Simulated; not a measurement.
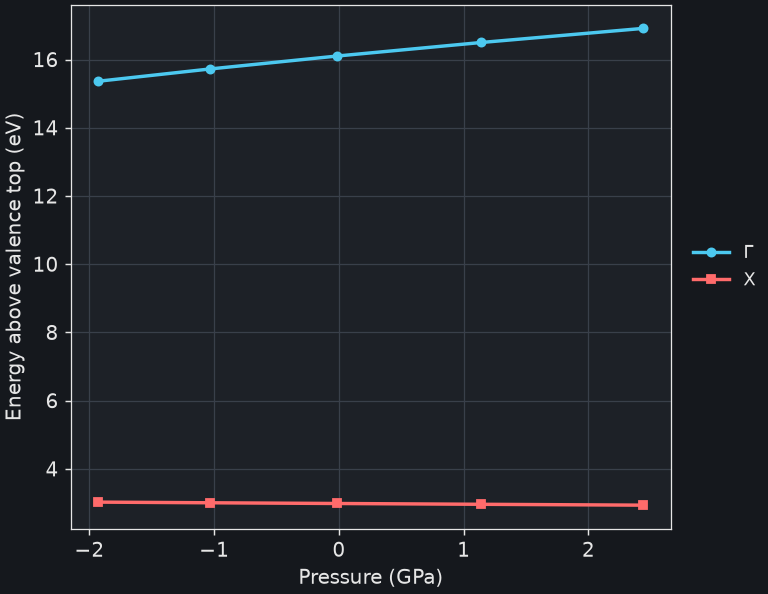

Lowest conduction level at Γ, counted from the valence-band top at X, and the lowest one over the whole k mesh, at X.

System: rocksalt LiH, space group Fm-3m, 2 atoms in the primitive cell. The cell is scaled uniformly. Computed with an electronic-structure code: PBE, all-electron LAPW, no spin polarisation, no spin-orbit coupling, 14×14×14 k mesh, Fermi-Dirac smearing of 0.08 eV.

How does each level move from −1.9 GPa to 2.4 GPa?

Γ rises by 1.55 eV and X falls by 0.09 eV.

What are the pressure coefficients?

Straight lines through the points have slopes of +354 at Γ and −20 at X (meV per GPa). The points bend away from straight lines by up to 0.03 eV, so these are means over the range.

The values:
| pressure | Γ (eV) | X (eV) | volume (Å³/atom) |
| --- | --- | --- | --- |
| −1.9 GPa | 15.36 | 3.02 | 8.52 |
| −1.0 GPa | 15.72 | 3.00 | 8.28 |
| 0.0 GPa | 16.10 | 2.98 | 8.04 |
| 1.1 GPa | 16.50 | 2.96 | 7.80 |
| 2.4 GPa | 16.91 | 2.93 | 7.56 |

LDA, GGA and most meta-GGA functionals understate gaps.

Timing: 5 timed runs behind this (inputs of 2 atoms) needed 2.4 to 3.2 s of wall time each (median 2.8 s), on one thread of AMD EPYC 7R13 (Zen 3). The hosts were shared, so the times are rough. The program was a development build.
